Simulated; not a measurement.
Consider Pd.

```
CELL_PARAMETERS angstrom
2.78739 0.00000 0.00000
-1.39369 2.41395 0.00000
0.00000 0.00000 6.83010
ATOMIC_POSITIONS crystal
Pd 0.00000 0.00000 0.00000
Pd 0.33333 0.66667 0.33333
Pd 0.66667 0.33333 0.66667
```

Space group Fm-3m; a generated structure, not necessarily the stable one.

All numbers below come from an electronic-structure code, DFT PBE, scalar-relativistic, plane waves, PAW.

Predict the valence pseudo-density and electron localisation function between the atoms.

Answer. Pd–Pd (2.79 Å): the density is about 0.27 e/Å³ at the midpoint; the ELF is about 0.20 at the midpoint: no shared electron pair shows on this line.

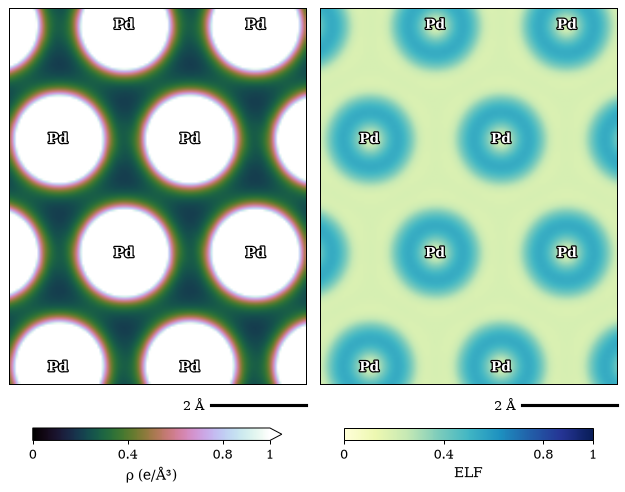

Computed valence pseudo-density and electron localisation function on the (101̄) plane of the calculation cell, in this order. 

Core electrons are frozen (PAW), and the valence fields are smoothed inside the atomic spheres.

Run time: the PBE cell relaxation behind this (3 atoms in its input) took 53 s of wall time on one thread of Intel Xeon Platinum 8488C (Sapphire Rapids), with a peak memory of 0.58 GiB. The host was shared, and the program was a development build.
